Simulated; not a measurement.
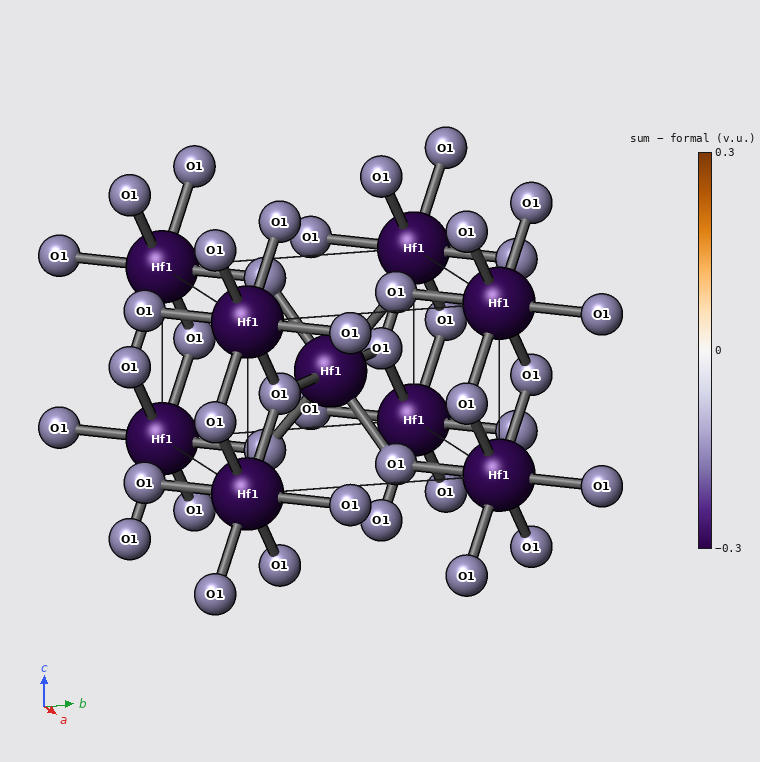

Atoms of HfO2 (P4_2/mnm, No. 136) coloured by their computed bond-valence sum less the size of their formal valence (view slightly off an axis).

Bond valence s = exp((R0 − d)/b), R0 fitted to published crystal structures with b = 0.37 Å, summed over all anions within 5 Å; R0 in Å: Hf4+–O 1.921.

The cell is taken from the geometry relaxed with DFT, PBE, plane waves, PAW; the starting structure was generated, so it need not be a known form of this composition.

```xyz
6
Lattice="4.8805 0.0000 0.0000 0.0000 4.8805 0.0000 0.0000 0.0000 3.2378" Properties=species:S:1:pos:R:3 pbc="T T T"
Hf    0.0000    0.0000    0.0000
Hf    2.4402    2.4402    1.6189
O     1.4895    1.4895    0.0000
O     0.9508    3.9297    1.6189
O     3.9297    0.9508    1.6189
O     3.3910    3.3910    0.0000
```

Site labels: Hf1 at 0.000, 0.000, 0.000; O1 at 0.305, 0.305, 0.000.

**Which site departs most from its formal valence?**

Hf1, whose sum is 3.72 against 4: by this sum it is underbonded.

**Give the sums of all sites.**

```
site              x, y, z  formal valence  bond-valence sum  difference
 Hf1  0.000, 0.000, 0.000              +4              3.72       -0.28
  O1  0.305, 0.305, 0.000              −2              1.86       -0.14
```

**Is the structure strained by this measure?**

The global instability index (root mean square of the differences over all atoms) is 0.20 v.u.: above 0.2, which by the usual rule of thumb marks a strained structure, or a parameter that doesn't suit the bond. Cells relaxed with PBE tend to have slightly long bonds, which would lower such sums; a cell held at other lengths needn't follow.

The PBE relaxation behind this (6 atoms in its input) took 20 s (wall time) on 2 threads of AMD EPYC 7R13 (Zen 3), with a peak memory of 0.65 GiB. Launch command: `dft run input.yaml --threads 2 --pin off --max-ram 20275MiB --backend cpu --events-out ev --progress --plain --runs-dir out`. The host was shared with other jobs. The program was a development build.
